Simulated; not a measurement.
Geometry relaxation, with input and output: NbN

NbN (Fm-3m, 2 atoms in the cell), computed with DFT, PBE, all-electron LAPW, scalar-relativistic, no spin polarisation.

It belongs to a series of runs on one base structure; here: rocksalt relaxed under pressure, LAPW. Figures and captions count atoms from 1; the log counts them from 0 in places.

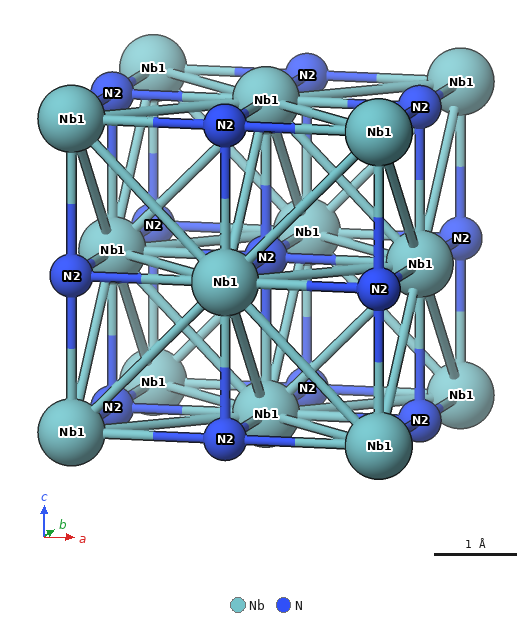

*The starting structure (ball-and-stick view of the cell 4 times as large as that of the calculation, set on its symmetry axes, seen slightly off an axis; atoms are numbered from 1 in the order of the input).*

### Input
```yaml
crystal:
  lattice:
    - [0.0, 1.9611671973, 1.9611671973]
    - [1.9611671973, 0.0, 1.9611671973]
    - [1.9611671973, 1.9611671973, 0.0]
  atoms:
    - { symbol: Nb, position: [0.0, 0.0, 0.0] }
    - { symbol: "N", position: [0.5, 0.5, 0.5] }
kpoints:
  mp_grid: { grid: [17, 17, 17] }
scf:
  occupations: { method: fermi_dirac, width: 0.1 }
hamiltonian:
  xc: pbe
  pseudopotentials: { kind: all_electron, lapw: { basis_error: 0.0005 } }
output:
  forces: true
  stress: true
  eigenvalues: true
relax:
  f_tol: 0.005
  max_steps: 12
  cell: { p_target: 240.0, stress_tol: 0.12 }
```

Hardware: 1 thread of AMD EPYC (Zen 5), 64 GiB of memory available, shared host.

Command:
```bash
dft run input.yaml --threads 1 --pin off --max-ram 3584MiB --backend cpu --events-out ev --progress --plain --runs-dir out
```

### Log
```
The last accepted step is kept in [file] (removed where the run ends without a failure and the disk answers)
LAPW: plane waves up to 10.850 Å⁻¹, error target 5.0e-4 eV per atom; small_component_spin mean_spin; N in spheres of 0.865 Å, 7 of its electrons in bands, Dirac shells []; Nb in spheres of 1.037 Å, 31 of its electrons in bands, Dirac shells [] (how accurate: hamiltonian.pseudopotentials.lapw.basis_error, Limitations)
Engine: dft, x86_64-unknown-linux-gnu
Pseudopotentials: kind: all_electron
Pseudopotential: Nb, LAPW, valence charge 31, lapw/all_electron/scalar/gaussian/Nb, Koelling and Harmon's equation, gaussian nucleus
Pseudopotential: N, LAPW, valence charge 7, lapw/all_electron/scalar/gaussian/N, Koelling and Harmon's equation, gaussian nucleus
Functional definition: PBE
  parameter kappa = 0.804
  parameter beta = 0.06672455060314922
  exchange = pbe_x(kappa = kappa, mu = beta*pi^2/3)
  correlation = pbe_c(beta = beta)
Crystal: 2 atoms, lattice volume = 15.086 Å³
Basis set: ecut = 448.54546144276924 eV, 331 PW (Γ), exchange–correlation at level 2
Bands: 23, of which v1, the nominal top of the filled ones, is band 19 counted from 1 (18 counted from 0)
Symmetry: 48 space group operations
Space group: Fm-3m (ITA 225), of the structure as read, at distance tolerance 2.5e-5 Å
k-points: 165 of 4913
Non-local potential: Nb, projectors of the file, none
Non-local potential: N, projectors of the file, none
Initial density: superposition of atomic densities (chi_scale 0.1, normalization cell, long waves kept (reshape's long-wave potential 0.00 eV rms))
Initial wavefunctions: plane waves of lowest kinetic energy (no species holds an atomic orbital)
Functional: x = pbe(κ = 0.804, μ = 0.2195149727645171), c = pbe(β = 0.06672455060314922)
iter 1 solved again at ethr=1.98e-2 eV; its pass at ethr=1.00e-1 eV (dr2=7.52e0 eV) is discarded
SCF iter   1: F=—  HF=-105437.744045 eV  |F-HF|=—  |Δ(HF+E_count)|=         —  Δρ=2.25e-1  dr2=7.53e0  ethr=1.98e-2  ⟨swp⟩=2.0  Hψ=48581  notcnv=0
automatic band count: the SCF goes on with 27 bands, as 23 were too few: the levels above may hold too much charge
preconditioner: auto → none  [metal: Δε(μ)=0.086 eV  Ē_g=28.711 eV  σ=0.100 eV  W_gap=0.21  n_scr=8 (ndim 8)  ℏωp=38.2 eV  f_vac=0.000  D(μ)=0.47/eV (n_scr^D=0)  sad-step TF]
iter 2 solved again at ethr=1.24e-3 eV; its pass at ethr=1.98e-2 eV (dr2=4.71e-1 eV) is discarded
SCF iter   2: F=—  HF=-105434.292870 eV  |F-HF|=—  |Δ(HF+E_count)|=    3.45e0  Δρ=5.37e-2  dr2=4.70e-1  ethr=1.24e-3  ⟨swp⟩=2.1  Hψ=21737  notcnv=0
SCF iter   3: F=—  HF=-105434.246834 eV  |F-HF|=—  |Δ(HF+E_count)|=         —  Δρ=1.57e-2  dr2=2.50e-2  ethr=1.24e-3  ⟨swp⟩=2.0  Hψ=13435  notcnv=0
the basis was enlarged: its passes take 131.2 KiB over the memory plan, 1 of 1 planned eigensolver slots
SCF iter   4: F=—  HF=-105434.237921 eV  |F-HF|=—  |Δ(HF+E_count)|=   8.91e-3  Δρ=3.48e-3  dr2=1.77e-3  ethr=6.58e-5  ⟨swp⟩=2.0  Hψ=12458  notcnv=0
SCF iter   5: F=—  HF=-105434.237578 eV  |F-HF|=—  |Δ(HF+E_count)|=   3.43e-4  Δρ=4.75e-4  dr2=2.43e-5  ethr=4.66e-6  ⟨swp⟩=2.0  Hψ=12448  notcnv=0
SCF iter   6: F=—  HF=-105434.237573 eV  |F-HF|=—  |Δ(HF+E_count)|=   5.15e-6  Δρ=8.40e-5  dr2=6.27e-7  ethr=6.38e-8  ⟨swp⟩=2.0  Hψ=12448  notcnv=0
SCF iter   7: F=-105434.237572 eV  HF=-105434.237572 eV  |F-HF|=1.40e-8  |Δ(HF+E_count)|=   2.00e-7  Δρ=9.94e-6  dr2=9.62e-9  ethr=1.65e-9  ⟨swp⟩=2.0  Hψ=12461  notcnv=0
SCF 1 converged in 7 iterations: F = -105434.237572 eV  dr2 = 9.62e-9
relax step   1: F+E_penalty+E_count = -105434.23757244 eV  Δ(F+E_penalty+E_count) = +0.000e0 eV  max|allowed force component| = 2.564e-30 eV/Å  Δτ_max = 0.0000 Å  P = +239.902 GPa  Ω = 15.086 Å³  (7 SCF iters, accepted)
Bands: 27, of which v1, the nominal top of the filled ones, is band 19 counted from 1 (18 counted from 0)
Initial density: handed on by an earlier stage of this run
Initial wavefunctions: those handed on with the density
iter 1 solved again at ethr=2.78e-11 eV; its pass at ethr=1.00e-1 eV (dr2=1.06e-8 eV) is discarded
SCF iter   1: F=—  HF=-105434.237573 eV  |F-HF|=—  |Δ(HF+E_count)|=         —  Δρ=9.95e-6  dr2=1.05e-8  ethr=2.78e-11  ⟨swp⟩=5.0  Hψ=22182  notcnv=0
preconditioner: auto → none  [metal: Δε(μ)=0.032 eV  Ē_g=28.228 eV  σ=0.100 eV  W_gap=0.08  n_scr=8 (ndim 8)  ℏωp=38.2 eV  f_vac=0.000  D(μ)=0.59/eV (n_scr^D=0)]
SCF iter   2: F=-105434.237572 eV  HF=-105434.237572 eV  |F-HF|=5.40e-9  |Δ(HF+E_count)|=   9.24e-7  Δρ=5.84e-6  dr2=4.76e-9  ethr=2.77e-11  ⟨swp⟩=3.0  Hψ=13086  notcnv=0
SCF 2 converged in 2 iterations: F = -105434.237572 eV  dr2 = 4.76e-9
relax step   2: F+E_penalty+E_count = -105434.23757245 eV  Δ(F+E_penalty+E_count) = -7.829e-9 eV  max|allowed force component| = 2.367e-30 eV/Å  Δτ_max = 0.0000 Å  P = +239.898 GPa  Ω = 15.086 Å³  stress off target by 1.02e-1 GPa  SCF on the basis re-selected at this cell (its energy is not comparable with the rows above)  (2 SCF iters)
basis re-selected at this cell: Δ(F+E_penalty+E_count) = -7.829e-9 eV, ΔP = -0.004 GPa vs the last step (what re-selecting the basis moved, after the strain that the cell walked since its last selection, with what the two solves' SCF thresholds leave and, on support functions, any second-order correction that the steps lacked; it is no measure of the basis error at this ecutwfc). This SCF's stress stands 1.02e-1 GPa from its target on what of the cell is left free (relax.cell.stress_tol is 1.20e-1 GPa) and its largest allowed force component is 2.37e-30 eV/Å (relax.f_tol is 5.00e-3 eV/Å): within both
SCF converged after 2 iterations
Free energy (F): -105434.237572 eV
Harris-Foulkes:  -105434.237572 eV  (|F-HF|=5.40e-9)
Internal energy: -105434.218430 eV  (E = F + TS)
E sigma→0 (E₀):  -105434.228001 eV
Entropy (-TS):   -0.019142 eV (-9.571 meV/atom)
Fermi energy:    32.027671 eV
--- Per-component energies (eV) ---
  E_band       = -4790.267337
  E_kinetic    = 109092.063602
  E_xc         = -3441.176626
  E_electrostatic = -211085.105407  (all electrons and nuclei)
  E_smearing   = -0.019142  (= −TS)
  E_closure    = 0.000000  (closes the sum)
  E_atoms      = -105417.290638  (free atoms, spherical and without spin; not in F)
  Σ components = -105434.237572   (vs F -105434.237572, Δ=0.00e0)
  Basis errors (estimates in eV, not in F): energy 2.2e-4 per atom: plane waves 2.0e-4 (1.1e-4 summed), levels above the bands 1.3e-90, relativity 2.6e-8, radial functions 2.1e-5, core shells 1.6e-12; eigenvalues (radial functions only) 3.5e-5; not estimated: angular momenta, meshes, grids; target (lapw.basis_error) 5.0e-4; muffin-tin radii N 0.865 Å, Nb 1.037 Å
--- Forces (eV/Å), atoms counted from 1 ---
  atom   1  Nb    -0.00000000    -0.00000000     0.00000000
  atom   2  N      0.00000000    -0.00000000    -0.00000000
  max |Σ_I F_I| component: 1.58e-30 eV/Å
--- Stress (GPa, compression-positive) ---
      239.897755       0.000000       0.000000
        0.000000     239.897755       0.000000
        0.000000       0.000000     239.897755
  P = ⅓ Tr σ = 239.8978 GPa (2398.978 kbar)
--- Band table (eV; the first three rows and the last of 165) ---
  k-point 0: bands = ["-403.2977", "-345.6129", "-311.1828", "-311.1828", "-311.1828", "-160.7748", "-160.7748", "-160.7552", "-160.7552", "-160.7552", "-24.3992", "0.6705", "0.6705", "0.6705", "12.6291", "27.7441", "27.7441", "27.7441", "28.9912", "28.9912", "28.9912", "31.9805", "31.9805", "39.0774", "41.0184", "61.7932", "61.7932"]
  k-point 1: bands = ["-403.2977", "-345.6129", "-311.1828", "-311.1828", "-311.1828", "-160.7748", "-160.7748", "-160.7552", "-160.7552", "-160.7552", "-24.3807", "0.5340", "0.6626", "0.6626", "12.7902", "27.1481", "27.2260", "27.2260", "29.2033", "29.2033", "29.3876", "32.5488", "32.5488", "39.2758", "41.3846", "60.4313", "60.9693"]
  k-point 2: bands = ["-403.2977", "-345.6129", "-311.1828", "-311.1828", "-311.1828", "-160.7748", "-160.7748", "-160.7552", "-160.7552", "-160.7552", "-24.3272", "0.1587", "0.6399", "0.6399", "13.2384", "26.0712", "26.2374", "26.2374", "29.6486", "29.6486", "29.9508", "33.8678", "33.8678", "39.8073", "42.4179", "58.3309", "59.0647"]
  k-point 164: bands = ["-403.2977", "-345.6129", "-311.1828", "-311.1828", "-311.1828", "-160.7748", "-160.7748", "-160.7552", "-160.7552", "-160.7552", "-23.6299", "-1.3219", "-1.1226", "-0.5297", "13.9833", "23.2201", "25.1911", "25.3557", "31.5237", "32.3585", "36.9067", "38.8412", "39.8098", "47.4041", "48.1747", "49.2414", "53.6538"]
--- Relaxed structure (1 steps of the walk, 1 accepted, 1 SCFs on fresh bases) ---
  F+E_penalty+E_count = -105434.23757245 eV   max|allowed force component| = 2.367e-30 eV/Å   (the final SCF, on the basis selected at the relaxed cell)
  cell:  # Å, volume = 15.0860 Å³
    - [0.0, 1.9611671973, 1.9611671973]
    - [1.9611671973, 0.0, 1.9611671973]
    - [1.9611671973, 1.9611671973, 0.0]
  atoms:
    - { symbol: Nb, position: [0.0, 0.0, 0.0] }
    - { symbol: N, position: [0.5, 0.5, 0.5] }
```

### Trajectory as extended XYZ (Å, eV, eV/Å), 2 frames, from step=1 to step=2
```
2
Lattice="0.0000 1.9612 1.9612 1.9612 0.0000 1.9612 1.9612 1.9612 0.0000" Properties=species:S:1:pos:R:3:forces:R:3 step=1 energy=-105434.23757 pressure_GPa=239.90
Nb    0.0000    0.0000    0.0000    0.0000   0.0000   0.0000
N     1.9612    1.9612    1.9612    0.0000   0.0000   0.0000
2
Lattice="0.0000 1.9612 1.9612 1.9612 0.0000 1.9612 1.9612 1.9612 0.0000" Properties=species:S:1:pos:R:3:forces:R:3 step=2 energy=-105434.23757 pressure_GPa=239.90
Nb    0.0000    0.0000    0.0000    0.0000   0.0000   0.0000
N     1.9612    1.9612    1.9612    0.0000   0.0000   0.0000
```

### Results in brief

```tsv
quantity	value
outcome	converged
space group (tolerance 0.01 Å)	Fm-3m (225)
electrons in bands	38
free energy	−105434.2376 eV
Fermi energy	32.028 eV
pressure	239.90 GPa
final volume	15.09 Å³
largest force (length of the vector) at the end	under 0.001 eV/Å
final cell	a = 2.774 Å, b = 2.774 Å, c = 2.774 Å, α = 60.00°, β = 60.00°, γ = 60.00°
wall time	16 s
peak memory	0.66 GiB
```

### Remarks

The cell was relaxed to the target pressure of the input; what is minimised is then the enthalpy E + pV.
